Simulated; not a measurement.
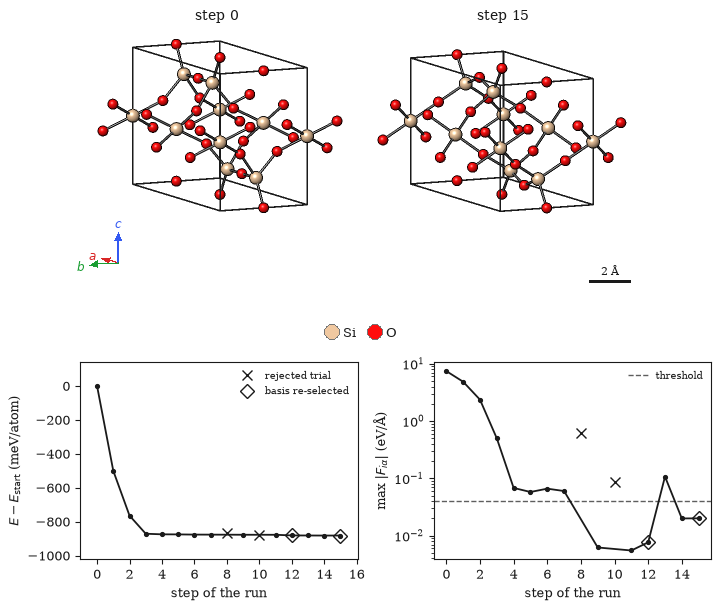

First and last geometry of a relaxation of a crystal of SiO2 (a generated structure, set up in Pmma) (coarse preliminary run), with the history of the run. A ball-and-stick model of the cell of the calculation, seen from a free direction.

Computed with DFT PBE, scalar-relativistic, plane waves, PAW.

Input file:
```yaml
crystal:
  lattice:
    - [9.79907697, 0.0, 0.0]
    - [0.0, 4.70882085, 0.0]
    - [0.0, 0.0, 6.75735641]
  atoms:
    - { symbol: Si, position: [0.41308753, 0.5, 0.20188061] }
    - { symbol: Si, position: [0.58691247, 0.5, 0.79811939] }
    - { symbol: Si, position: [0.91308753, 0.5, 0.79811939] }
    - { symbol: Si, position: [0.08691247, 0.5, 0.20188061] }
    - { symbol: Si, position: [0.0, 0.0, 0.5] }
    - { symbol: Si, position: [0.5, 0.0, 0.5] }
    - { symbol: O, position: [0.5, 0.5, 0.0] }
    - { symbol: O, position: [0.25, 0.5, 0.20048512] }
    - { symbol: O, position: [0.44310509, 0.28764573, 0.39112495] }
    - { symbol: O, position: [0.44310509, 0.71235427, 0.39112495] }
    - { symbol: O, position: [0.75, 0.5, 0.79951488] }
    - { symbol: O, position: [0.55689491, 0.28764573, 0.60887505] }
    - { symbol: O, position: [0.55689491, 0.71235427, 0.60887505] }
    - { symbol: O, position: [0.0, 0.5, 0.0] }
    - { symbol: O, position: [0.94310509, 0.28764573, 0.60887505] }
    - { symbol: O, position: [0.94310509, 0.71235427, 0.60887505] }
    - { symbol: O, position: [0.05689491, 0.28764573, 0.39112495] }
    - { symbol: O, position: [0.05689491, 0.71235427, 0.39112495] }
basis:
  ecutwfc: 420
kpoints:
  mp_grid: { grid: [2, 4, 4] }
hamiltonian:
  xc: pbe
scf:
  occupations: { method: gaussian, width: 0.1 }
  lower_state_search: "off"
output:
  forces: true
  stress: true
  eigenvalues: true
relax:
  adjacent_minimum: "off"
  f_tol: 0.04
  max_steps: 70
  cell: { stress_tol: 0.4 }
```

Run as
```bash
dft run input.yaml --threads 1 --pin off --max-ram 2560MiB --backend cpu --events-out ev --progress --plain --runs-dir out
```

Read the history and describe the run.

It converged. After 11 accepted moves (15 points after the start) the energy has fallen by 881 meV per atom. The largest force component goes from 7.4 to 0.02 eV/Å. The pressure goes from 15.63 to −0.02 GPa. The line search rejected the trial steps at points 8, 10 of the run, counted from 0. At 2 points the geometry stayed and the basis and grid were re-selected for the new cell (energy shift of 3.7 meV per atom at most each time). The largest moves relative to the cell, 0.46 Å, are those of O8 and O11. O11 goes along +c. By element the largest moves are O 0.46 Å, Si 0.10 Å. The volume changes by +0.8 %, with a 9.799 → 10.058 Å (+2.6 %), b 4.709 → 5.027 Å (+6.8 %), c 6.757 → 6.216 Å (−8.0 %). Some distances before and after: O10–O13 1.846 → 2.382 Å, Si1–O8 1.598 → 1.630 Å, Si1–O10 1.650 → 1.619 Å, Si5–O15 1.639 → 1.665 Å. Among the angles between lasting bonds that change: O12–Si2–O13 74.6° → 113.1°, Si1–O8–Si4 179.3° → 143.3°, O15–Si5–O16 111.5° → 88.7°. The space group stays Pmma (No. 51).

```tsv
step	E − E(0), meV/atom	largest force component, eV/Å	pressure, GPa	volume, Å³/atom	note
0	0.00	7.4332	15.63	17.322	
1	-499.98	4.8451	1.04	18.348	
2	-763.77	2.3593	-1.46	18.167	
3	-870.56	0.4986	1.09	17.572	
4	-873.97	0.0681	0.06	17.753	
5	-874.46	0.0578	0.16	17.749	
6	-875.57	0.0661	0.02	17.709	
7	-875.84	0.0601	0.16	17.671	
8	-867.94	0.6273	-2.46	17.529	rejected
9	-876.52	0.0062	0.01	17.591	
10	-876.69	0.0864	-0.31	17.499	rejected
11	-876.73	0.0055	0.02	17.539	
12	-880.45	0.0077	0.35	17.539	same geometry, new basis
13	-880.87	0.1073	0.12	17.511	
14	-881.22	0.0200	-0.03	17.463	
15	-881.16	0.0201	-0.02	17.463	same geometry, new basis
```

Time and hardware: the PBE cell relaxation behind this (18 atoms in its input) took 9 min (wall time) on one thread of Arm Neoverse V1, with a peak memory of 0.66 GiB. The host was shared, and the program was a development build.
